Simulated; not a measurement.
**Dielectric response of Ga2O3 (0001) films**

How well do thin corundum Ga2O3 (0001) films screen a perpendicular field?

Calculated with an electronic-structure code; plane-wave DFT, PBE, built-in PAW.

**1. Set-up**

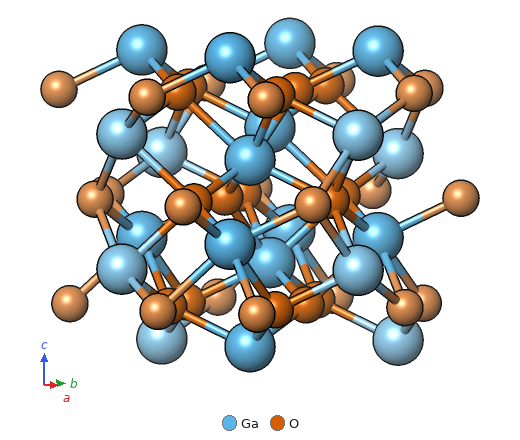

The cell as given, from the side, with the c axis up (gallium blue, oxygen orange). Some periodic images of atoms are drawn too.

The cell holds 15 atoms: 6 Ga and 9 O. Cell: a = 4.980 Å, b = 4.980 Å, c = 24.133 Å, α = 90.0°, β = 90.0°, γ = 120.0°. It derives from Ga2O3 (corundum Ga2O3). Vacuum lies along c.

**2. Relaxing the film, 15 atoms, units 3**

The structure is relaxed first, because levels and dipoles at a surface follow the positions of the outer atoms.

Input file input.yaml:

```yaml
crystal:
  lattice:
    - [4.98, 0.0, 0.0]
    - [-2.49, 4.31280651, 0.0]
    - [0.0, 0.0, 24.1330333333]
  atoms:
    - { symbol: Ga, position: [0.66666667, 0.33333333, 0.3729328127] }
    - { symbol: O, position: [0.305, 0.0, 0.4072502282] }
    - { symbol: O, position: [0.0, 0.305, 0.4072502282] }
    - { symbol: O, position: [0.695, 0.695, 0.4072502282] }
    - { symbol: Ga, position: [0.33333333, 0.66666667, 0.4415676438] }
    - { symbol: Ga, position: [0.0, 0.0, 0.4656825845] }
    - { symbol: O, position: [0.02833333, 0.66666667, 0.5] }
    - { symbol: O, position: [0.33333333, 0.36166667, 0.5] }
    - { symbol: O, position: [0.63833333, 0.97166667, 0.5] }
    - { symbol: Ga, position: [0.66666667, 0.33333333, 0.5343174155] }
    - { symbol: Ga, position: [0.33333333, 0.66666667, 0.5584323562] }
    - { symbol: O, position: [0.97166667, 0.33333333, 0.5927497718] }
    - { symbol: O, position: [0.66666667, 0.63833333, 0.5927497718] }
    - { symbol: O, position: [0.36166667, 0.02833333, 0.5927497718] }
    - { symbol: Ga, position: [0.0, 0.0, 0.6270671873] }
kpoints:
  mp_grid: { grid: [6, 6, 1] }
hamiltonian:
  xc: pbe
scf:
  occupations: { method: fixed }
  convergence: { dr2_threshold: 1.0e-09 }
efield:
  axis: 3
  dipole_correction: true
  ramp_position: 0.97
  ramp_width: 0.06
relax:
  f_tol: 0.003
  max_steps: 100
output:
  write_potential: true
  write_density: true
  volumetric_format: npy
```

The run is started by

```
$ dft run input.yaml --threads 16 --pin off --max-ram 32768MiB --backend cpu --events-out ev --progress --plain --runs-dir out
```

Numbers of over 12 decimals in the logs are rounded to 6 here.

Output:

```text
Engine: dft, aarch64-unknown-linux-gnu
Pseudopotentials: kind: paw
Pseudopotential: Ga, paw, valence charge 13, recommended cutoff 420 eV (normal), Ga.paw
Pseudopotential: O, paw, valence charge 6, recommended cutoff 420 eV (normal), O.paw
Functional definition: PBE
  parameter kappa = 0.804
  parameter beta = 0.066725
  exchange = pbe_x(kappa = kappa, mu = beta*pi^2/3)
  correlation = pbe_c(beta = beta)
Crystal: 15 atoms, lattice volume = 518.324 Å³
Basis set: ecut = 420 eV, 10131 PW (Γ), exchange–correlation on 72×72×324 points (8 copies of the dense FFT grid, shifted against one another)
Bands: 81, of which v1, the nominal top of the filled ones, is band 66 counted from 1 (65 counted from 0)
Symmetry: 3 space group operations
k-points: 8 of 36 (time reversal used)
Non-local potential: Ga, projectors of the file, l = 0: 2, l = 1: 2, l = 2: 3, l = 3: 1
Non-local potential: O, projectors of the file, l = 0: 2, l = 1: 2, l = 2: 1
PAW form: soft (Blöchl's): semilocal exchange-correlation on the pseudo side does not see the compensation charge
PAW one-centre angular grid: Ga, 590 points (default); XC on 64 Gauss nodes
PAW one-centre angular grid: O, 110 points (default); XC on 64 Gauss nodes
Initial density: superposition of atomic densities (neutral atoms: chi_scale 0, normalization atom), corrected by the library's trained network
Initial wavefunctions: pseudopotential atomic-orbital guess
Functional: x = pbe(κ = 0.804, μ = 0.219515), c = pbe(β = 0.066725)
SCF iter   1: F=—  HF=-27803.781482 eV  |F-HF|=—  |Δ(HF+E_count)|=         —  Δρ=1.87e-3  dr2=5.69e-2  ethr=1.77e-3  p=0.000 e·Å  D=2.41e-13 V/Å  ΔV_dip=-0.00 eV  dr2_dipole=2.14e-10  V_vac-E_F(+/−)=4.64/4.64 eV  ⟨swp⟩=5.0  Hψ=2155  notcnv=0  defer=104
efield: sawtooth ramp at fractional position 0.9700 (set: `efield.ramp_position`, or a place that a band, a saddle search or an elastic batch's reference lends), width 0.0600; the density the first Hamiltonian is built on has a dipole p = 0.000 e·Å; the dipole correction subtracts the counter field D = 2.41e-13 V/Å, which shifts the + side's vacuum level by -0.00 eV against the − side's; the planar-averaged density in the ramp window peaks in size at 5.4e-6 e/Å³
preconditioner: auto → Resta (q_TF=auto, 2.172 Å⁻¹)  ε∞=2.5  [insulator: Δε(μ)=0.042 eV  Ē_g=15.103 eV  n_scr=94 (ndim 8)  ℏωp=18.7 eV  f_vac=0.658  ε∞_Penn≈2.5  vacuum switching on, ρ_ref=1.7e-2 e/Å³]
SCF iter   2: F=—  HF=-27803.780732 eV  |F-HF|=—  |Δ(HF+E_count)|=   7.51e-4  Δρ=1.83e-3  dr2=2.23e-2  ethr=4.31e-5  p=-0.000 e·Å  D=-1.16e-6 V/Å  ΔV_dip=0.00 eV  dr2_dipole=1.40e-7  V_vac-E_F(+/−)=4.34/4.34 eV  ⟨swp⟩=2.0  Hψ=915  notcnv=0  defer=104  κ⁻¹=1.0e0(r=1)
density mixer auto → broyden: gapped, with many states about μ (density of states about μ 0.98 of a free-electron gas's, 94 screened modes)
SCF iter   3: F=—  HF=-27803.778451 eV  |F-HF|=—  |Δ(HF+E_count)|=   2.28e-3  Δρ=9.60e-4  dr2=7.61e-3  ethr=1.69e-5  p=-0.000 e·Å  D=-4.00e-5 V/Å  ΔV_dip=0.00 eV  dr2_dipole=1.24e-7  V_vac-E_F(+/−)=4.39/4.39 eV  ⟨swp⟩=2.0  Hψ=796  notcnv=0  defer=104  κ⁻¹=5.0e-2(r=2)
SCF iter   4: F=—  HF=-27803.779373 eV  |F-HF|=—  |Δ(HF+E_count)|=   9.23e-4  Δρ=5.76e-4  dr2=2.67e-3  ethr=5.76e-6  p=0.000 e·Å  D=5.36e-7 V/Å  ΔV_dip=-0.00 eV  dr2_dipole=2.71e-8  V_vac-E_F(+/−)=4.29/4.29 eV  ⟨swp⟩=2.0  Hψ=700  notcnv=0  defer=104  κ⁻¹=1.5e-2(r=3)
SCF iter   5: F=—  HF=-27803.779346 eV  |F-HF|=—  |Δ(HF+E_count)|=   2.71e-5  Δρ=3.01e-4  dr2=8.34e-4  ethr=2.02e-6  p=0.000 e·Å  D=4.04e-5 V/Å  ΔV_dip=-0.00 eV  dr2_dipole=1.89e-6  V_vac-E_F(+/−)=4.28/4.28 eV  ⟨swp⟩=2.0  Hψ=625  notcnv=0  defer=104  κ⁻¹=7.8e-4(r=4)
SCF iter   6: F=—  HF=-27803.779305 eV  |F-HF|=—  |Δ(HF+E_count)|=   4.14e-5  Δρ=1.84e-4  dr2=5.23e-4  ethr=6.31e-7  p=-0.001 e·Å  D=-3.01e-4 V/Å  ΔV_dip=0.01 eV  dr2_dipole=1.10e-4  V_vac-E_F(+/−)=4.28/4.28 eV  ⟨swp⟩=2.0  Hψ=742  notcnv=0  defer=104  κ⁻¹=7.7e-4(r=5)
SCF iter   7: F=—  HF=-27803.779287 eV  |F-HF|=—  |Δ(HF+E_count)|=   1.76e-5  Δρ=1.03e-4  dr2=4.43e-5  ethr=3.96e-7  p=0.000 e·Å  D=2.83e-5 V/Å  ΔV_dip=-0.00 eV  dr2_dipole=4.73e-7  V_vac-E_F(+/−)=4.28/4.28 eV  ⟨swp⟩=1.0  Hψ=571  notcnv=0  defer=102  κ⁻¹=2.3e-5(r=6)
SCF iter   8: F=—  HF=-27803.779289 eV  |F-HF|=—  |Δ(HF+E_count)|=   1.58e-6  Δρ=5.33e-5  dr2=1.97e-5  ethr=3.36e-8  p=-0.000 e·Å  D=-3.40e-7 V/Å  ΔV_dip=0.00 eV  dr2_dipole=3.13e-7  V_vac-E_F(+/−)=4.29/4.29 eV  ⟨swp⟩=2.0  Hψ=1100  notcnv=0  defer=104  κ⁻¹=1.3e-5(r=7)
SCF iter   9: F=—  HF=-27803.779284 eV  |F-HF|=—  |Δ(HF+E_count)|=   4.76e-6  Δρ=9.56e-6  dr2=4.74e-7  ethr=1.49e-8  p=0.000 e·Å  D=8.63e-6 V/Å  ΔV_dip=-0.00 eV  dr2_dipole=7.99e-9  V_vac-E_F(+/−)=4.29/4.29 eV  ⟨swp⟩=2.0  Hψ=788  notcnv=0  defer=103  κ⁻¹=3.5e-6(r=8)
SCF iter  10: F=—  HF=-27803.779345 eV  |F-HF|=—  |Δ(HF+E_count)|=   6.06e-5  Δρ=6.54e-6  dr2=1.98e-7  ethr=3.59e-10  p=-0.000 e·Å  D=-3.92e-6 V/Å  ΔV_dip=0.00 eV  dr2_dipole=1.50e-10  V_vac-E_F(+/−)=4.29/4.29 eV  ⟨swp⟩=2.0  Hψ=1073  notcnv=0  defer=85  κ⁻¹=2.5e-6(r=8)
SCF iter  11: F=—  HF=-27803.779345 eV  |F-HF|=—  |Δ(HF+E_count)|=   5.22e-8  Δρ=2.71e-6  dr2=4.54e-8  ethr=1.50e-10  p=0.000 e·Å  D=2.25e-6 V/Å  ΔV_dip=-0.00 eV  dr2_dipole=1.19e-9  V_vac-E_F(+/−)=4.29/4.29 eV  ⟨swp⟩=2.0  Hψ=788  notcnv=0  defer=86  κ⁻¹=2.4e-6(r=8)
SCF iter  12: F=—  HF=-27803.779345 eV  |F-HF|=—  |Δ(HF+E_count)|=   1.72e-8  Δρ=5.84e-7  dr2=2.34e-9  ethr=3.44e-11  p=-0.000 e·Å  D=-3.33e-7 V/Å  ΔV_dip=0.00 eV  dr2_dipole=4.33e-11  V_vac-E_F(+/−)=4.29/4.29 eV  ⟨swp⟩=2.0  Hψ=721  notcnv=0  defer=89  κ⁻¹=2.4e-6(r=8)
SCF iter  13: F=-27803.779345 eV  HF=-27803.779345 eV  |F-HF|=4.58e-10  |Δ(HF+E_count)|=   1.58e-9  Δρ=2.98e-7  dr2=2.78e-10  ethr=1.00e-12  p=-0.000 e·Å  D=-1.56e-8 V/Å  ΔV_dip=0.00 eV  dr2_dipole=1.78e-12  V_vac-E_F(+/−)=4.29/4.29 eV  ⟨swp⟩=7.9  Hψ=3851  notcnv=0
SCF 1 converged in 13 iterations: F = -27803.779345 eV  dr2 = 2.78e-10
  greatest PAW one-centre occupation: 0.997 electrons in one spin orbital (limit 2), on the Ga atom at site 10 (counted from 0), in its partial waves of l = 2
relax step   1: F+E_penalty+E_count = -27803.77934483 eV  Δ(F+E_penalty+E_count) = +0.000e0 eV  max|allowed force component| = 4.492e0 eV/Å  Δτ_max = 0.0000 Å  (13 SCF iters, accepted)
Initial density: handed on by an earlier stage of this run
Initial wavefunctions: those handed on with the density
iter 1 solved again at ethr=2.97e-4 eV; its pass at ethr=3.10e-3 eV (dr2=3.92e-1 eV) is discarded
[...]
efield: sawtooth ramp at fractional position 0.9700 (set: `efield.ramp_position`, or a place that a band, a saddle search or an elastic batch's reference lends), width 0.0600; the density the first Hamiltonian is built on has a dipole p = -0.000 e·Å; the dipole correction subtracts the counter field D = -1.16e-7 V/Å, which shifts the + side's vacuum level by +0.00 eV against the − side's; the planar-averaged density in the ramp window peaks in size at 6.3e-6 e/Å³
preconditioner: auto → Resta (q_TF=auto, 2.172 Å⁻¹)  ε∞=2.3  [insulator: Δε(μ)=2.922 eV  Ē_g=16.557 eV  n_scr=94 (ndim 8)  ℏωp=18.7 eV  f_vac=0.686  ε∞_Penn≈2.3  vacuum switching on, ρ_ref=2.0e-2 e/Å³]
SCF iter   2: F=—  HF=-27807.115041 eV  |F-HF|=—  |Δ(HF+E_count)|=   1.85e-4  Δρ=3.22e-4  dr2=2.02e-4  ethr=6.11e-7  p=0.000 e·Å  D=4.08e-7 V/Å  ΔV_dip=-0.00 eV  dr2_dipole=8.11e-14  V_vac-E_F(+/−)=6.83/6.83 eV  ⟨swp⟩=2.0  Hψ=1165  notcnv=0  defer=104  κ⁻¹=1.0e0(r=1)
density mixer auto → broyden: gapped, where msr1 would fit the directions that read negative (density of states about μ 0.01 of a free-electron gas's, 94 screened modes)
SCF iter   3: F=—  HF=-27807.115014 eV  |F-HF|=—  |Δ(HF+E_count)|=   2.72e-5  Δρ=1.13e-4  dr2=4.76e-5  ethr=1.53e-7  p=0.000 e·Å  D=3.42e-7 V/Å  ΔV_dip=-0.00 eV  dr2_dipole=9.34e-14  V_vac-E_F(+/−)=6.82/6.82 eV  ⟨swp⟩=2.0  Hψ=1050  notcnv=0  defer=103  κ⁻¹=4.2e-1(r=2)
SCF iter   4: F=—  HF=-27807.115010 eV  |F-HF|=—  |Δ(HF+E_count)|=   4.17e-6  Δρ=2.54e-5  dr2=2.47e-6  ethr=3.61e-8  p=0.000 e·Å  D=3.82e-7 V/Å  ΔV_dip=-0.00 eV  dr2_dipole=1.45e-13  V_vac-E_F(+/−)=6.82/6.82 eV  ⟨swp⟩=2.9  Hψ=1247  notcnv=0  defer=99  κ⁻¹=8.6e-3(r=3)
SCF iter   5: F=—  HF=-27807.115074 eV  |F-HF|=—  |Δ(HF+E_count)|=   6.44e-5  Δρ=7.04e-6  dr2=1.33e-7  ethr=1.87e-9  p=0.000 e·Å  D=5.01e-7 V/Å  ΔV_dip=-0.00 eV  dr2_dipole=4.81e-13  V_vac-E_F(+/−)=6.82/6.82 eV  ⟨swp⟩=2.0  Hψ=1072  notcnv=0  defer=97  κ⁻¹=4.6e-4(r=4)
SCF iter   6: F=—  HF=-27807.115075 eV  |F-HF|=—  |Δ(HF+E_count)|=   1.97e-7  Δρ=2.26e-6  dr2=1.49e-8  ethr=1.01e-10  p=0.000 e·Å  D=3.44e-7 V/Å  ΔV_dip=-0.00 eV  dr2_dipole=1.26e-13  V_vac-E_F(+/−)=6.82/6.82 eV  ⟨swp⟩=2.0  Hψ=1093  notcnv=0  defer=97  κ⁻¹=1.8e-4(r=5)
SCF iter   7: F=—  HF=-27807.115075 eV  |F-HF|=—  |Δ(HF+E_count)|=   7.03e-9  Δρ=8.67e-7  dr2=2.09e-9  ethr=1.13e-11  p=0.000 e·Å  D=3.85e-7 V/Å  ΔV_dip=-0.00 eV  dr2_dipole=9.14e-13  V_vac-E_F(+/−)=6.82/6.82 eV  ⟨swp⟩=2.9  Hψ=1122  notcnv=0  defer=97  κ⁻¹=4.7e-6(r=6)
SCF iter   8: F=-27807.115075 eV  HF=-27807.115075 eV  |F-HF|=1.86e-10  |Δ(HF+E_count)|=   2.31e-9  Δρ=1.77e-7  dr2=1.16e-10  ethr=1.00e-12  p=0.000 e·Å  D=7.77e-8 V/Å  ΔV_dip=-0.00 eV  dr2_dipole=7.12e-13  V_vac-E_F(+/−)=6.82/6.82 eV  ⟨swp⟩=8.0  Hψ=4078  notcnv=0
SCF 7 converged in 8 iterations: F = -27807.115075 eV  dr2 = 1.16e-10
relax step   7: F+E_penalty+E_count = -27807.11507461 eV  Δ(F+E_penalty+E_count) = -5.105e-4 eV  max|allowed force component| = 1.923e-3 eV/Å  Δτ_max = 0.0106 Å  (8 SCF iters, accepted)
NSCF: frozen V_eff on 8 k-points
the band table was solved once a step of the walk had ended and its energy, with any forces and stress, was formed, with the checks that follow a solve (4075 applications of the Hamiltonian). They found nothing against the state; the energy, forces and stress were not computed again (output.eigenvalues in the input reference)
WARN: The output density's exchange-correlation potential varies sharply where the density is thin. Do not read a vacuum level from v_tot or v_xc, or from such a field of the output density. On a cell that repeats whose density bears no net charge and no dipole along the vacuum's axis use v_es (v_loc + v_h of the components); under efield.dipole_correction with no amplitude use v_es + v_field, which holds any externa [...]
SCF converged after 8 iterations
Stability not checked: this state was not tested for a lower state beside it, because the mixer in use, unlike msr1, does not test its closes by its own steps (another_mixer; see scf.mixing.algorithm and scf.lower_state_search)
Free energy (F): -27807.115075 eV
Harris-Foulkes:  -27807.115075 eV  (|F-HF|=1.86e-10)
Internal energy: -27807.115075 eV  (E = F + TS)
E sigma→0 (E₀):  -27807.115075 eV
Fermi energy:    -2.376417 eV
Dipole field:    D = 0.000001 V/Å  (p = 0.000002 e·Å, saw-weighted, corrected)
Work function:   Φ+ = 6.8156 eV   Φ− = 6.8155 eV
Levels:          The Fermi level and band energies are counted from a zero that moves with the ramp; work functions are not
--- Per-component energies (eV) ---
  E_band       = -1503.664721
  E_kinetic    = 2281.047956
  E_local      = -174739.384936  (includes V_loc(G=0)·N_el)
  E_nonlocal   = 3028.919847
  E_hartree    = 85995.166292
  E_xc         = -1070.826101
  E_vxc        = -1187.760672  (∫ρ·V_xc dr)
  E_paw        = -13408.420349  (= ΣΔE_a)
  E_vpaw       = -2876.839208  (= ΣTr[D̂ρ^β])
  E_aug_tail   = 0.021433  (compensation charges beyond the density's cutoff)
  E_efield     = 0.000000  (sawtooth field / dipole correction)
  E_vefield    = -0.000000  (∫n·V_field dr)
  E_ewald      = 70106.360782
  E_smearing   = -0.000000  (= −TS)
  E_closure    = 0.000000  (closes the sum)
  Σ components = -27807.115075   (vs F -27807.115075, Δ=0.00e0)
--- Forces (eV/Å), atoms counted from 1 ---
  atom   1  Ga    -0.00000000     0.00000000    -0.00192337
  atom   2  O      0.00004275     0.00068782     0.00105350
  atom   3  O     -0.00061705    -0.00030689     0.00105350
  atom   4  O      0.00057430    -0.00038093     0.00105350
  atom   5  Ga    -0.00000000     0.00000000     0.00186171
  atom   6  Ga    -0.00000000     0.00000000    -0.00071712
  atom   7  O      0.00062675    -0.00000006     0.00000106
  atom   8  O     -0.00031332     0.00054281     0.00000106
  atom   9  O     -0.00031343    -0.00054275     0.00000106
  atom  10  Ga     0.00000000     0.00000000     0.00071371
  atom  11  Ga     0.00000000     0.00000000    -0.00186525
  atom  12  O      0.00004270    -0.00068786    -0.00105229
  atom  13  O      0.00057436     0.00038091    -0.00105229
  atom  14  O     -0.00061706     0.00030695    -0.00105229
  atom  15  Ga    -0.00000000     0.00000000     0.00192228
  max |Σ_I F_I| component: 1.23e-6 eV/Å
--- Band table (eV; the first three rows and the last of 8) ---
  k-point 0: bands = [... 62 lower, -2.4629, -2.4629, -2.4165, -2.4165, 0.5384, 1.8212, 3.4608, 4.1459, ... 11 higher]
  k-point 1: bands = [... 62 lower, -2.6885, -2.5660, -2.4714, -2.4556, 1.1488, 2.1308, 3.6255, 4.2586, ... 11 higher]
  k-point 2: bands = [... 62 lower, -2.8062, -2.7233, -2.6251, -2.5716, 2.2447, 2.6339, 3.8545, 4.1742, ... 11 higher]
  k-point 7: bands = [... 62 lower, -2.8750, -2.5582, -2.5522, -2.5522, 2.8625, 2.8625, 4.1675, 4.1675, ... 11 higher]
--- Relaxed structure (7 steps of the walk, 7 accepted, 0 SCFs on fresh bases) ---
  F+E_penalty+E_count = -27807.11507461 eV   max|allowed force component| = 1.923e-3 eV/Å
  atoms:
    - { symbol: Ga, position: [0.666667, 0.333333, 0.402411] }
    - { symbol: O, position: [0.301876, -0.018516, 0.404253] }
    - { symbol: O, position: [0.018516, 0.320392, 0.404253] }
    - { symbol: O, position: [0.679608, 0.698124, 0.404253] }
    - { symbol: Ga, position: [0.333333, 0.666667, 0.443094] }
    - { symbol: Ga, position: [-3.417824966678162e-18, 1.742979900535447e-19, 0.456074] }
    - { symbol: O, position: [0.016850, 0.666667, 0.500000] }
    - { symbol: O, position: [0.333333, 0.350183, 0.500000] }
    - { symbol: O, position: [0.649817, 0.983150, 0.500000] }
    - { symbol: Ga, position: [0.666667, 0.333333, 0.543926] }
    - { symbol: Ga, position: [0.333333, 0.666667, 0.556906] }
    - { symbol: O, position: [0.987058, 0.351849, 0.595747] }
    - { symbol: O, position: [0.648151, 0.635209, 0.595747] }
    - { symbol: O, position: [0.364791, 0.012942, 0.595747] }
    - { symbol: Ga, position: [-1.054443494816058e-17, 1.7429799005354705e-19, 0.597589] }
```

Run time: 20 s. Hardware: 16 threads of Arm Neoverse V1, shared host; peak memory 1.9 GiB; 5 min of CPU time.

Relaxation path:

```csv
step,energy less that of the first step (eV),largest force component (eV/Å)
1,0.0000,4.4921
2,-1.7712,3.0755
3,-2.8761,1.1696
4,-3.2640,0.5522
5,-3.3278,0.3002
6,-3.3352,0.0479
7,-3.3357,0.0019
```

Forces are held to the 3 operations that the run works with; a distortion that breaks them can't arise in this run.

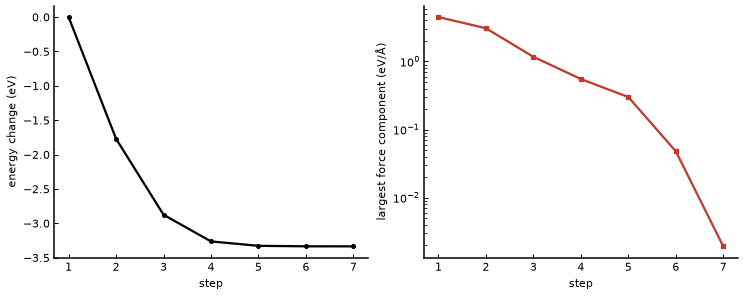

Energy and largest force along the relaxation.

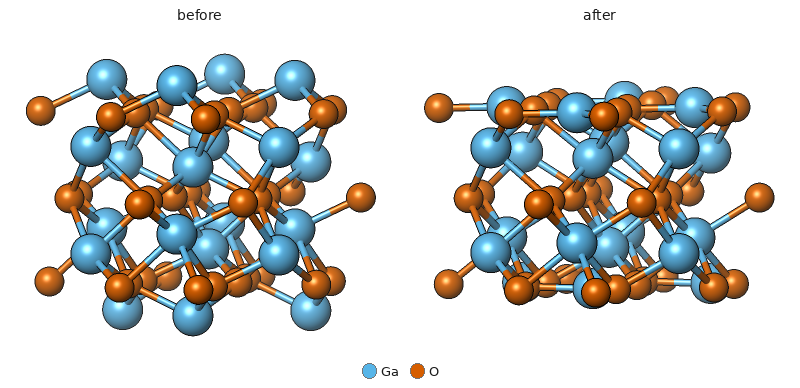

The structure before and after the relaxation, drawn at the same scale.

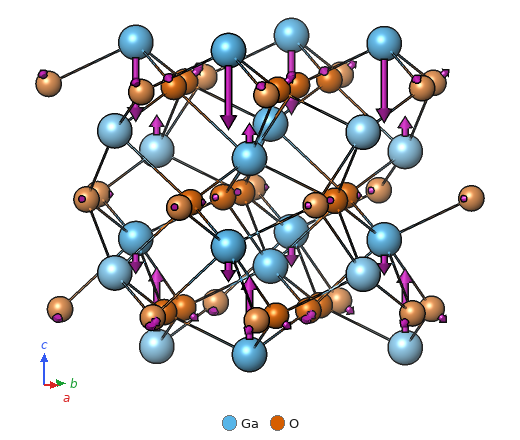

Displacements in the relaxation, exaggerated; the longest in the cell stands for 0.71 Å. Some periodic images of atoms are drawn too.

The atoms that moved most (Å):

```csv
atom,dx,dy,dz,length
Ga1,0.000,0.000,0.711,0.711
Ga15,0.000,0.000,-0.711,0.711
Ga10,0.000,0.000,0.232,0.232
Ga6,0.000,0.000,-0.232,0.232
O3,0.054,0.066,-0.072,0.112
O2,0.031,-0.080,-0.072,0.112
O4,-0.084,0.013,-0.072,0.112
O13,-0.084,-0.013,0.072,0.112
```

Final coordinates:

```cif
data_structure
_symmetry_space_group_name_H-M 'P 1'
_symmetry_Int_Tables_number 1
_cell_length_a 4.9800
_cell_length_b 4.9800
_cell_length_c 24.1330
_cell_angle_alpha 90.000
_cell_angle_beta 90.000
_cell_angle_gamma 120.000
_cell_volume 518.32
loop_
_atom_site_label
_atom_site_type_symbol
_atom_site_fract_x
_atom_site_fract_y
_atom_site_fract_z
_atom_site_occupancy
Ga1 Ga 0.66667 0.33333 0.40241 1
O2 O 0.30188 0.98148 0.40425 1
O3 O 0.01852 0.32039 0.40425 1
O4 O 0.67961 0.69812 0.40425 1
Ga5 Ga 0.33333 0.66667 0.44309 1
Ga6 Ga 0.00000 0.00000 0.45607 1
O7 O 0.01685 0.66667 0.50000 1
O8 O 0.33333 0.35018 0.50000 1
O9 O 0.64982 0.98315 0.50000 1
Ga10 Ga 0.66667 0.33333 0.54393 1
Ga11 Ga 0.33333 0.66667 0.55691 1
O12 O 0.98706 0.35185 0.59575 1
O13 O 0.64815 0.63521 0.59575 1
O14 O 0.36479 0.01294 0.59575 1
Ga15 Ga 0.00000 0.00000 0.59759 1
```

Numbers from this step:

| Quantity | Value |
| --- | --- |
| gap on the k-mesh | 2.915 eV |
| dipole along the normal | 2.24e-6 e·Å |
| ionisation energy, upper face | 6.816 eV |
| electron affinity, upper face | 3.901 eV |

Running mean over 2.238 Å of the planar mean; the ramp of the sawtooth is left out. Electron's electrostatic potential energy less the highest filled level against z:

```csv
z (Å),electron's electrostatic potential energy less the highest filled level (eV)
4,6.82
6,6.81
8,6.20
10,-4.12
12,-3.02
14,-4.52
16,5.83
18,6.81
20,6.82
```

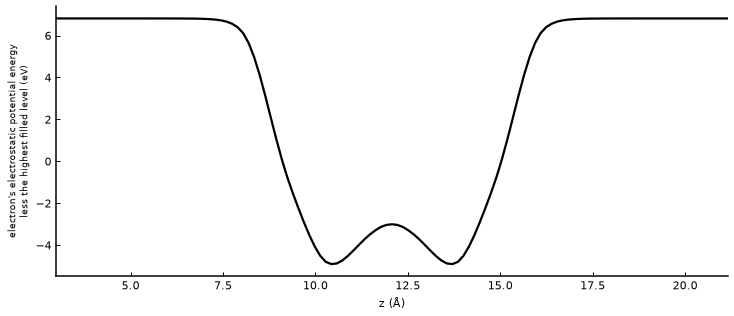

Electron's electrostatic potential energy less the highest filled level, plotted against z.

The relaxation took 7 steps and lowered the energy by 3.3 eV; the largest force on the free atoms ends at 0.0019 eV/Å.

The gap is 2.91 eV, with the valence edge 6.82 eV and the conduction edge 3.90 eV under the upper vacuum level.

(Continued in part 2 of 7.)

[Logs are printed without paths, hosts, clocks, repeated set-up lines and the standing remarks that a program may print on its own settings, such as how far it seeks lower states.]

[Hosts, paths, dates, database ids (printed as entryN), source tags and the programs' standing remarks are cut or masked in the printed files.]

[Maps of the electrostatic potential energy from the program leave out the sawtooth potential of an applied field or a dipole correction, so their vacuum need not be flat; planar profiles and work functions include it.]
